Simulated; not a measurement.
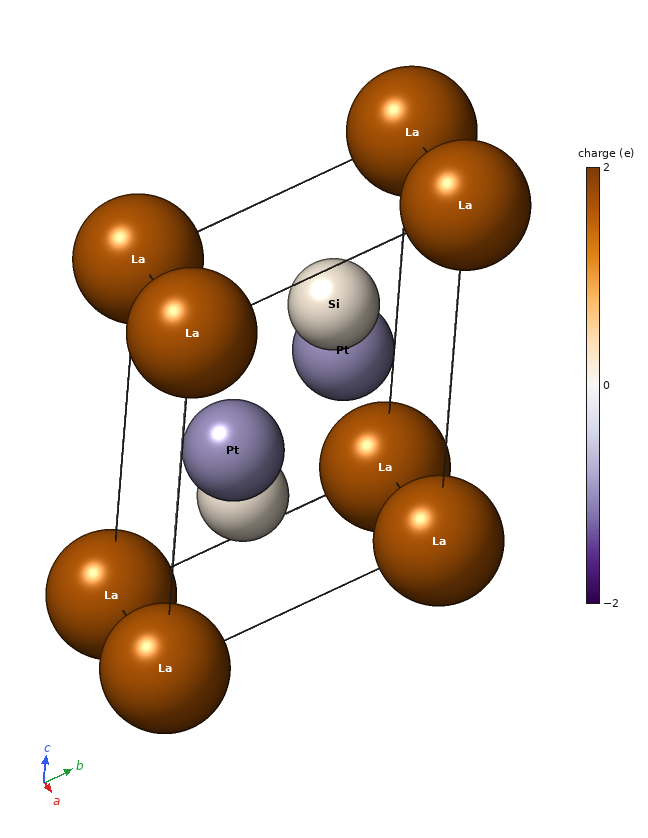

Spheres-only drawing of the structure, looking slightly off an axis. The lines enclose the simulation cell; boundary atoms appear with their images. The atoms of this LaSi₂Pt₂ cell are coloured by their Bader charge.

Computed with DFT, PAW plane waves, PBEsol. Settings: 420 eV cutoff, k-grid 8×8×8, Gaussian smearing of 0.24 eV, no spin polarisation. The pressure of the cell is -17 GPa.

Question: What do the colours say about charge transfer?

Answer: Most positive: La; most negative: Pt. Charges: about La +1.6 e; Si +0.2 e; Pt -1.0 e.

About the cell: it is a generated cell, made by putting these elements into a known structure type (the compound may or may not exist in this form), and it is unrelaxed. The program was used for an electronic-structure calculation on it.

At this level of theory the cell isn't at rest (stretched, at -17 GPa and force components up to 1.3 eV/Å), so its distances can differ from those at equilibrium, the more so the softer the solid.

Timing: the run behind this (5 atoms in its input) needed 61 s (wall time) on one thread (processor not recorded). The program was a development build.
